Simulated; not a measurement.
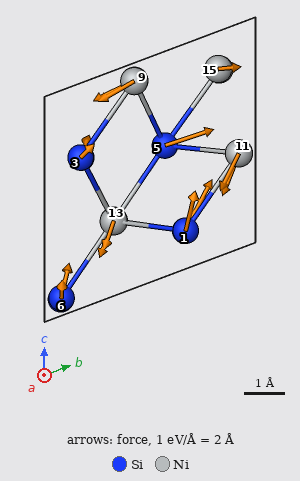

Starting geometry of crystalline Si₇Ni₈ (a generated structure, set up in P1) (coarse preliminary run) with the computed forces as orange arrows. A ball-and-stick model of the cell of the calculation, reduced to other axes, seen along the a axis. Lengths and directions refer to the drawn axes.

Case: 1 of 8 Si atoms taken out at random.

These are results of an electronic-structure code, DFT PBE, scalar-relativistic, plane waves, PAW, not measurements.

Input
```yaml
crystal:
  lattice:
    - [-6.1105671079, 0.0, 0.0]
    - [-3.055283554, 3.2583147315, -4.7093899747]
    - [-3.055283554, -3.2583147315, -4.7093899747]
  atoms:
    - { symbol: Si, position: [0.6645147625, 0.3304738376, 0.8304334349] }
    - { symbol: Si, position: [0.1635489321, 0.3333858536, 0.8296848815] }
    - { symbol: Si, position: [0.6707697353, 0.8289011925, 0.3304093166] }
    - { symbol: Si, position: [0.1713751123, 0.8257853195, 0.3317569449] }
    - { symbol: Si, position: [0.5743316445, 0.4295739239, 0.4178485724] }
    - { symbol: Si, position: [0.0734564375, 0.9192291477, 0.9218785824] }
    - { symbol: Si, position: [0.5763539359, 0.9222952812, 0.9262240983] }
    - { symbol: Ni, position: [0.4213298333, 0.5737884804, 0.0794326022] }
    - { symbol: Ni, position: [0.9185705266, 0.5747921655, 0.0809724611] }
    - { symbol: Ni, position: [0.4221141772, 0.0778024491, 0.5762295399] }
    - { symbol: Ni, position: [0.9208232404, 0.0785412007, 0.5762862805] }
    - { symbol: Ni, position: [0.8278057091, 0.6710275766, 0.6659849101] }
    - { symbol: Ni, position: [0.3226167315, 0.6720287487, 0.6686985093] }
    - { symbol: Ni, position: [0.8319831286, 0.1711801942, 0.1710534687] }
    - { symbol: Ni, position: [0.3258424234, 0.1768615983, 0.1672027728] }
  symmetry: { detect: false }
basis:
  ecutwfc: 420
kpoints:
  mp_grid: { grid: [3, 3, 3], shift: [0.0, 0.0, 0.0] }
hamiltonian:
  xc: pbe
scf:
  occupations: { method: gaussian, width: 0.1 }
  lower_state_search: "off"
output:
  forces: true
  stress: true
  eigenvalues: true
relax:
  adjacent_minimum: "off"
  f_tol: 0.04
  max_steps: 50
  cell: { stress_tol: 0.3 }
```

Command:
```bash
dft run input.yaml --threads 4 --pin off --max-ram 9216MiB --backend cpu --events-out ev --progress --plain --runs-dir out
```

**Is this structure relaxed? If not, where do the atoms go?**

It isn't relaxed: the largest force vector, on Si2, is 0.76 eV/Å. The final displacements have little in common with the starting forces (cosine between the two patterns 0.26). Si1 moves most relative to the cell: 0.27 Å roughly along [1 −1 1]. Largest moves by element: Si 0.27 Å, Ni 0.22 Å. The drawn cell changes as follows: a 6.111 → 6.091 Å (−0.3 %), b 6.491 → 6.445 Å (−0.7 %), c 6.491 → 6.494 Å (0.0 %), α 60.3° → 56.8°, β 61.9° → 61.5°; the volume changes by −4.2 %. Some distances before and after: Si1–Si3 3.253 → 2.743 Å, Si5–Si7 3.309 → 2.935 Å, Si1–Si2 3.056 → 2.716 Å, Si1–Si2 (another image) 3.055 → 3.392 Å. Among the angles between lasting bonds that change: Si1–Ni13–Si3 85.0° → 70.2°, Si1–Ni12–Si3 86.4° → 72.4°, Ni10–Si5–Ni11 77.7° → 90.3°. The space group stays P1 (No. 1). The energy falls by 29.0 meV per atom in 19 accepted moves (23 points after the start). The largest force component goes from 0.74 to 0.0094 eV/Å. Pressure: −4.59 GPa at the start and 0.06 GPa at the end. The line search rejected the trial steps at points 9, 15, 21 of the run, counted from 0. The SCF was repeated once at an unchanged geometry on a basis and grid sized afresh for the cell, which shifted the energy by 0.2 meV per atom at most.

The PBE cell relaxation behind this (15 atoms in its input) needed 3.9 min of wall time on 4 threads of Arm Neoverse V2, with a peak memory of 0.82 GiB. The host was shared, so the time is rough. The program was a development build.
